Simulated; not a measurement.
# AlGaP2: single-point calculation

The run: single-point calculation of AlGaP2 (R3m, 4 atoms in the cell). Method and program: DFT, PBEsol, plane waves, PAW, no spin polarisation.

The structure was built on a prototype by a generator; it need not be a known phase. The geometry comes from this level: r2SCAN. Figures and captions count atoms from 1; the log counts them from 0 in places.

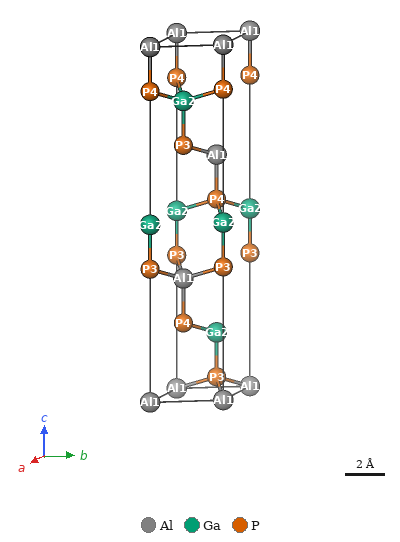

**Figure 1.** The structure (ball-and-stick view of the cell 3 times as large as that of the calculation, set on its symmetry axes, seen slightly off an axis; atoms are numbered from 1 in the order of the input). Near neighbours in the crystal (not all of them lie inside the picture): Al has 4 P at 2.37 Å; Ga has 4 P at 2.37 Å; P has 3 Al at 2.37 Å and 1 Ga at 2.37 Å; P has 1 Al at 2.37 Å and 3 Ga at 2.37 Å.

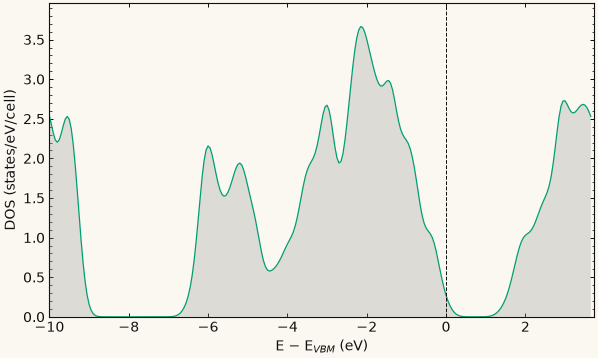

**Figure 2.** Density of states (the curve is built from the levels of the k mesh with Gaussians 0.4 eV wide, which also blur the band edges), with energies from the valence-band top. There is a gap of 1.46 eV on the k-point mesh. Small ripples come from the finite k-point mesh.

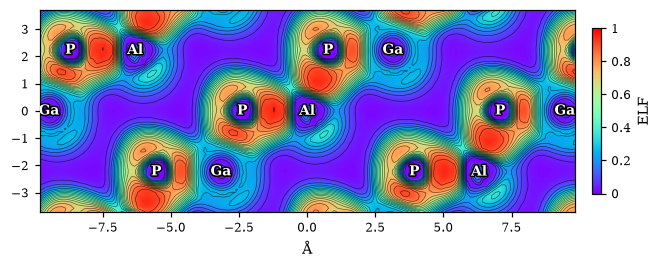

**Figure 3.** Electron localisation function on the (110) plane of the conventional cell. The section cuts through Al, Ga and P sites. Al–P (2.37 Å): the ELF peaks at about 0.95 between the atoms, which marks a covalent bond. Ga–P (2.37 Å): the ELF is about 0.75 at the midpoint. The plotted fields are those of the smooth pseudo-waves, so they aren't physical inside the PAW spheres.

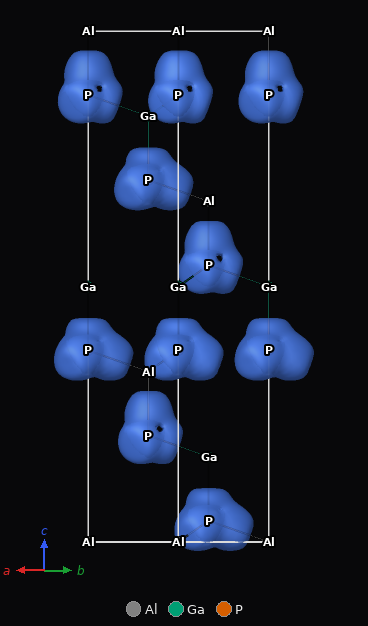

**Figure 4.** Isosurface of the ELF at 0.7 (blue), seen along [110]. Only the valence region is drawn (cores and ρ < 0.01 e/Å³ removed). Sticks mark near contacts. The outline is the cell set on symmetry axes. Along the contacts the grid gives the following. Al–P (2.37 Å): the ELF peaks at about 0.95 between the atoms, as expected for localised, shared-pair bonding. Ga–P (2.37 Å): the ELF is about 0.75 at the midpoint.

The input and output of the run follow.

### Input
```yaml
crystal:
  lattice:
    - [1.9325469488, 1.1157565011, 6.3113310465]
    - [-1.9325469488, 1.1157565011, 6.3113310465]
    - [0.0, -2.2315130022, 6.3113310465]
  atoms:
    - { symbol: Al, position: [1.0001862368, 0.0001862368, 0.0001862368] }
    - { symbol: Ga, position: [0.4998881689, 0.4998881689, 0.4998881689] }
    - { symbol: P, position: [0.3749047532, 0.3749047532, 0.3749047532] }
    - { symbol: P, position: [0.8750208411, 0.8750208411, 0.8750208411] }
kpoints:
  mp_grid: { grid: [6, 6, 6] }
hamiltonian:
  xc: pbesol
scf:
  occupations: { method: fixed }
  n_extra_bands: 5
output:
  forces: true
  stress: true
  eigenvalues: true
  write_density: true
  write_potential: true
  elf: true
  volumetric_format: npy
```

Launched with:
```bash
dft run input.yaml --threads 4 --pin off --max-ram 3686MiB --backend cpu --events-out ev --progress --plain --runs-dir out
```

### The program's output
```
basis.fft_grid_basis auto: the FFT boxes are laid along the combinations [[1, -1, 0], [0, 1, 0], [0, -1, 1]] of the cell's own vectors, 3.865, 6.694 and 3.865 Å long. The dense box has 27×45×27 points. Along the cell's own vectors, as sized, it would have 45×45×45, 2.78 times as many. Of the 6 symmetry operations that the crystal satisfies within crystal.symmetry.tolerance (time reversal apart; of a slab, those that keep its plane) the dense box along the cell's own vectors carries 6, and the one as laid loses 4 of those. basis.fft_grid_basis: typed keeps the cell's own vectors: state it where this run's energies or levels are differenced outside the engine with another run's, or held beside a run that keeps those vectors. Those combinations have planes normal to reciprocal vector 3, as the cell's own vectors have. Each planar average written beside output.write_density, output.write_potential has a row for each plane of the box: 27. The volumetric files lie along those combinations, not along the cell's own vectors: a cube or XSF file states them, and fields.json those of NumPy files.
scf.n_extra_bands = 5 over 13 filled bands (N_el = 26.0): the run solves 18 bands
Engine: dft, x86_64-unknown-linux-gnu
Pseudopotentials: kind: paw
Pseudopotential: Al, paw, valence charge 3, recommended cutoff 420 eV (normal), Al.paw
Pseudopotential: Ga, paw, valence charge 13, recommended cutoff 420 eV (normal), Ga.paw
Pseudopotential: P, paw, valence charge 5, recommended cutoff 420 eV (normal), P.paw
Functional definition: PBEsol
  exchange = pbesol_x
  correlation = pbesol_c
Crystal: 4 atoms, lattice volume = 81.653 Å³
Basis set: ecut = 420 eV, 1617 PW (Γ), FFT grids on a1−a2, a2, −a2+a3, exchange–correlation on 54×90×54 points (8 copies of the dense FFT grid, shifted against one another)
Bands: 18, of which v1, the nominal top of the filled ones, is band 13 counted from 1 (12 counted from 0)
Symmetry: 6 space group operations
Space group: R3m (ITA 160), of the structure as read, at distance tolerance 4.3e-5 Å
k-points: 32 of 216 (time reversal used)
Non-local potential: Al, projectors of the file, l = 0: 2, l = 1: 2, l = 2: 1
Non-local potential: Ga, projectors of the file, l = 0: 2, l = 1: 2, l = 2: 3, l = 3: 1
Non-local potential: P, projectors of the file, l = 0: 2, l = 1: 2, l = 2: 2
PAW form: soft (Blöchl's): semilocal exchange-correlation on the pseudo side does not see the compensation charge
PAW frozen core: Al, regenerated for the run's functional, and the local potential with it (the file was generated under x = pbe(κ = 0.804, μ = 0.2195149727645171), c = pbe(β = 0.06672455060314922))
PAW frozen core: Ga, regenerated for the run's functional, and the local potential with it (the file was generated under x = pbe(κ = 0.804, μ = 0.2195149727645171), c = pbe(β = 0.06672455060314922))
PAW frozen core: P, regenerated for the run's functional, and the local potential with it (the file was generated under x = pbe(κ = 0.804, μ = 0.2195149727645171), c = pbe(β = 0.06672455060314922))
PAW one-centre angular grid: Al, 110 points (default); XC on 64 Gauss nodes
PAW one-centre angular grid: Ga, 590 points (default); XC on 64 Gauss nodes
PAW one-centre angular grid: P, 110 points (default); XC on 64 Gauss nodes
Initial density: superposition of atomic densities (neutral atoms: chi_scale 0, normalization atom), corrected by the library's trained network
Initial wavefunctions: pseudopotential atomic-orbital guess
Functional: x = pbesol(κ = 0.804, μ = 0.12345679012345678), c = pbesol(β = 0.046)
SCF iter   1: F=—  HF=-5749.775336 eV  |F-HF|=—  |Δ(HF+E_count)|=         —  Δρ=4.02e-3  dr2=2.30e-2  ethr=1.77e-3  ⟨swp⟩=5.2  Hψ=2755  notcnv=0  defer=94
preconditioner: auto → none  [insulator: Δε(μ)=1.410 eV  Ē_g=12.528 eV  n_scr=16 (ndim 8)  ℏωp=21.0 eV  f_vac=0.000  ε∞_Penn≈3.8]
SCF iter   2: F=—  HF=-5749.766558 eV  |F-HF|=—  |Δ(HF+E_count)|=   8.78e-3  Δρ=1.34e-3  dr2=1.41e-3  ethr=8.84e-5  ⟨swp⟩=3.5  Hψ=1376  notcnv=0  defer=96
SCF iter   3: F=—  HF=-5749.766374 eV  |F-HF|=—  |Δ(HF+E_count)|=   1.85e-4  Δρ=4.68e-4  dr2=2.07e-4  ethr=5.43e-6  ⟨swp⟩=2.5  Hψ=1057  notcnv=0  defer=96
SCF iter   4: F=—  HF=-5749.766367 eV  |F-HF|=—  |Δ(HF+E_count)|=   6.20e-6  Δρ=2.09e-4  dr2=3.09e-5  ethr=7.96e-7  ⟨swp⟩=2.0  Hψ=994  notcnv=0  defer=95
SCF iter   5: F=—  HF=-5749.766340 eV  |F-HF|=—  |Δ(HF+E_count)|=   2.77e-5  Δρ=4.57e-5  dr2=2.85e-6  ethr=1.19e-7  ⟨swp⟩=2.0  Hψ=971  notcnv=0  defer=90
SCF iter   6: F=—  HF=-5749.766340 eV  |F-HF|=—  |Δ(HF+E_count)|=   2.25e-7  Δρ=2.22e-5  dr2=1.22e-6  ethr=1.10e-8  ⟨swp⟩=2.9  Hψ=861  notcnv=0  defer=88
SCF iter   7: F=—  HF=-5749.766340 eV  |F-HF|=—  |Δ(HF+E_count)|=   1.25e-7  Δρ=8.64e-6  dr2=1.05e-7  ethr=4.70e-9  ⟨swp⟩=2.0  Hψ=686  notcnv=0  defer=88
SCF iter   8: F=-5749.766340 eV  HF=-5749.766340 eV  |F-HF|=3.40e-10  |Δ(HF+E_count)|=   4.43e-9  Δρ=2.56e-6  dr2=7.43e-9  ethr=3.85e-10  ⟨swp⟩=16.5  Hψ=5386  notcnv=0
SCF 1 converged in 8 iterations: F = -5749.766340 eV  dr2 = 7.43e-9
  greatest PAW one-centre occupation: 0.994 electrons in one spin orbital (limit 2), on the Ga atom at site 1 (counted from 0), in its partial waves of l = 2
SCF converged after 8 iterations
Free energy (F): -5749.766340 eV
Harris-Foulkes:  -5749.766340 eV  (|F-HF|=3.40e-10)
Internal energy: -5749.766340 eV  (E = F + TS)
E sigma→0 (E₀):  -5749.766340 eV
Fermi energy:    5.937547 eV
--- Per-component energies (eV) ---
  E_band       = -65.358377
  E_kinetic    = 279.444689
  E_local      = -2655.540216  (includes V_loc(G=0)·N_el)
  E_nonlocal   = 505.112704
  E_hartree    = 1222.555791
  E_xc         = -229.987918
  E_vxc        = -208.738236  (∫ρ·V_xc dr)
  E_paw        = -3512.976306  (= ΣΔE_a)
  E_vpaw       = -430.751373  (= ΣTr[D̂ρ^β])
  E_aug_tail   = -0.000107  (compensation charges beyond the density's cutoff)
  E_ewald      = -1359.349286
  E_core_change = 0.974309  (= ΣΔE_core)
  E_smearing   = -0.000000  (= −TS)
  E_closure    = 0.000000  (closes the sum)
  Σ components = -5749.766340   (vs F -5749.766340, Δ=0.00e0)
--- Forces (eV/Å), atoms counted from 1 ---
  atom   1  Al     0.00000000    -0.00000000    -0.00881893
  atom   2  Ga     0.00000000    -0.00000000     0.01003319
  atom   3  P      0.00000000    -0.00000000     0.02810198
  atom   4  P      0.00000000    -0.00000000    -0.02932155
  max |Σ_I F_I| component: 5.31e-6 eV/Å
--- Stress (GPa, compression-positive) ---
       -0.414225       0.000000       0.000000
        0.000000      -0.414225      -0.000000
        0.000000      -0.000000      -0.543737
  P = ⅓ Tr σ = -0.4574 GPa (-4.574 kbar)
--- Band table (eV; the first three rows and the last of 32) ---
  k-point 0: bands = ["-8.4499", "-8.3945", "-8.3945", "-8.3125", "-8.3125", "-6.0766", "-4.1600", "-0.1791", "4.9687", "4.9687", "5.9138", "5.9375", "5.9375", "7.7042", "8.7420", "10.0765", "10.0765", "10.0779"]
  k-point 1: bands = ["-8.4503", "-8.4008", "-8.3855", "-8.3174", "-8.3111", "-5.7709", "-3.9678", "0.0522", "3.4166", "4.1517", "4.6589", "5.3784", "5.4921", "8.7977", "9.4730", "9.8407", "10.7043", "10.9196"]
  k-point 2: bands = ["-8.4658", "-8.3981", "-8.3702", "-8.3262", "-8.3053", "-4.9264", "-3.5922", "0.2249", "1.9469", "2.1227", "4.2049", "4.3567", "4.5664", "8.4574", "8.9552", "10.4522", "11.5384", "12.0968"]
  k-point 31: bands = ["-8.4510", "-8.3945", "-8.3945", "-8.3125", "-8.3125", "-5.5486", "-5.1279", "2.0929", "2.6814", "5.2232", "5.2232", "5.5212", "5.5212", "8.2107", "8.9016", "10.7337", "10.7337", "10.8499"]
```

### File rho_z.tsv
```
# z_ang	rho[e/angstrom^3]
# format = dft-planar-average/11
# lattice	1.932546949	1.115756501	6.311331047
# lattice	-1.932546949	1.115756501	6.311331047
# lattice	0.000000000	-2.231513002	6.311331047
# sites	4
# site	13	1.932546949	1.115756501	6.314857253
# site	31	0.000000000	0.000000000	9.464879160
# site	15	0.000000000	0.000000000	7.098444025
# site	15	0.000000000	0.000000000	16.567638602
0.000000	1.857654e-1
0.247934	1.897477e-1
0.495868	1.935111e-1
0.743802	1.980012e-1
0.991736	2.040743e-1
1.239670	2.111858e-1
1.487604	2.180024e-1
1.735538	2.245999e-1
1.983472	2.349899e-1
2.231406	2.605445e-1
2.479340	3.259340e-1
2.727274	4.624308e-1
2.975208	6.619846e-1
3.223142	8.257712e-1
3.471076	8.288108e-1
3.719010	6.702980e-1
3.966944	4.740732e-1
4.214878	3.387062e-1
4.462812	2.721710e-1
4.710746	2.427194e-1
4.958680	2.258533e-1
5.206614	2.120793e-1
5.454548	1.997816e-1
5.702482	1.898531e-1
5.950416	1.833517e-1
6.198350	1.809034e-1
6.446284	1.822224e-1
```

### File v_z.tsv
```
# z_ang	v_es[eV]	v_tot[eV]
# format = dft-planar-average/11
# xc	pbesol
# density_cutoff_ev	1680
# datasets	Al=:simpson_from_first_knot:soft:shift=-732380	Ga=:simpson_from_first_knot:soft:shift=-1252651	P=:simpson_from_first_knot:soft:shift=-560312
# lattice	1.932546949	1.115756501	6.311331047
# lattice	-1.932546949	1.115756501	6.311331047
# lattice	0.000000000	-2.231513002	6.311331047
# sites	4
# site	13	1.932546949	1.115756501	6.314857253
# site	31	0.000000000	0.000000000	9.464879160
# site	15	0.000000000	0.000000000	7.098444025
# site	15	0.000000000	0.000000000	16.567638602
0.000000	2.723479e0	-6.636804e0
0.247934	3.496992e0	-5.848244e0
0.495868	4.166905e0	-5.149727e0
0.743802	4.560316e0	-4.706600e0
0.991736	4.565660e0	-4.635533e0
1.239670	4.220967e0	-4.935584e0
1.487604	3.617238e0	-5.566104e0
1.735538	2.842107e0	-6.431724e0
1.983472	2.050646e0	-7.353409e0
2.231406	1.408009e0	-8.150356e0
2.479340	1.030458e0	-8.670361e0
2.727274	9.661200e-1	-8.833416e0
2.975208	1.221724e0	-8.622564e0
3.223142	1.769147e0	-8.078148e0
3.471076	2.520089e0	-7.308370e0
3.719010	3.318098e0	-6.473269e0
3.966944	3.975068e0	-5.748658e0
4.214878	4.308015e0	-5.315024e0
4.462812	4.235524e0	-5.264773e0
4.710746	3.829667e0	-5.550310e0
4.958680	3.203776e0	-6.087127e0
5.206614	2.481883e0	-6.747670e0
5.454548	1.818953e0	-7.392616e0
5.702482	1.390585e0	-7.869989e0
5.950416	1.295183e0	-8.031877e0
6.198350	1.521285e0	-7.843097e0
6.446284	2.022380e0	-7.348787e0
```

### Key numbers

| quantity | value |
| --- | --- |
| outcome | converged |
| space group (tolerance 0.01 Å) | R3m (160) |
| electrons treated | 26 |
| free energy | −5749.7663 eV |
| Fermi energy | 5.938 eV |
| gap on the k-point mesh | 1.46 eV |
| pressure | −0.46 GPa |
| largest force (length of the vector) | 0.029 eV/Å |
| hardware | 4 threads of an x86-64 CPU, shared host |
| wall time | 1.4 s (CPU time 4.4 s) |
| peak memory | 0.45 GiB |
